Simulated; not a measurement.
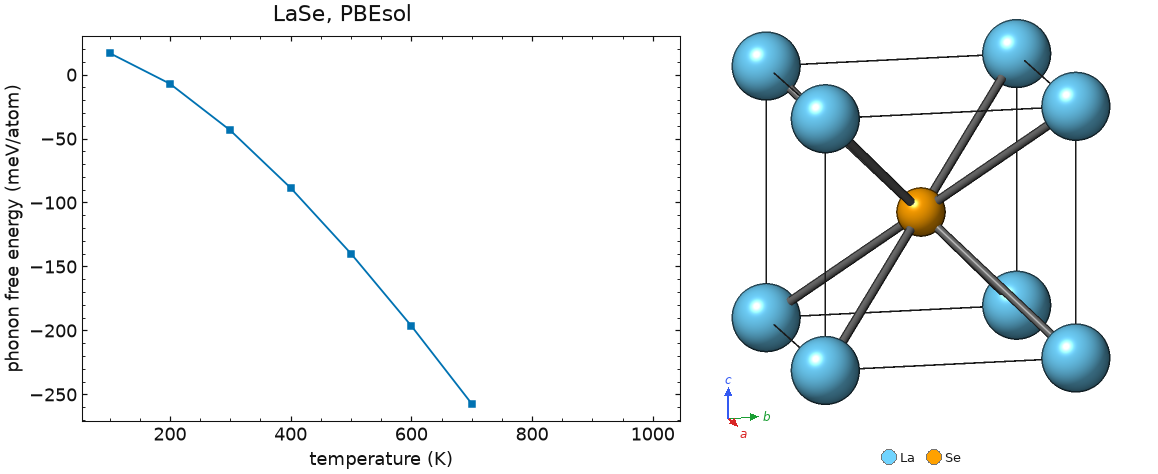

The figure shows the phonon free energy against temperature for LaSe, space group Pm-3m (No. 221) (cell built by us, not taken from a database). The conventional cell is drawn beside the plot.

Cell as given: a = 3.653 Å, b = 3.653 Å, c = 3.653 Å, α = 90.00°, β = 90.00°, γ = 90.00°; 2 atoms.

Calculation: plane-wave density functional theory, PAW datasets, Gaussian smearing 0.15 eV: harmonic lattice thermodynamics at fixed volume from displacements in the supercell given. Level: PBEsol, no spin polarisation.

- PAW set: soft_2
- wave cutoff: 420 eV
- symmetry use: detected
- k mesh of unit cell: 10×10×10
- supercell: (2, 2, 2)

The points at temperature 800 K, 900 K and 1000 K are left out of the plot. What values does the calculation give there?

| temperature (K) | phonon free energy (meV/atom) |
| --- | --- |
| 800 | −322 |
| 900 | −390 |
| 1000 | −460 |

Limits of the calculation: a metal or a gap under 0.1 eV, low and unstable modes depend on mesh and smearing.

Run time: the PBEsol phonon run behind this took 24 s of wall time on 4 threads of AMD EPYC 9R45 (Zen 5), with a peak memory of 1.9 GiB. Launch command: `dft run input.yaml --threads 4 --pin off --max-ram 8192MiB --backend cpu --events-out ev --progress --plain --runs-dir out`. The host was shared, and the program was a development build.
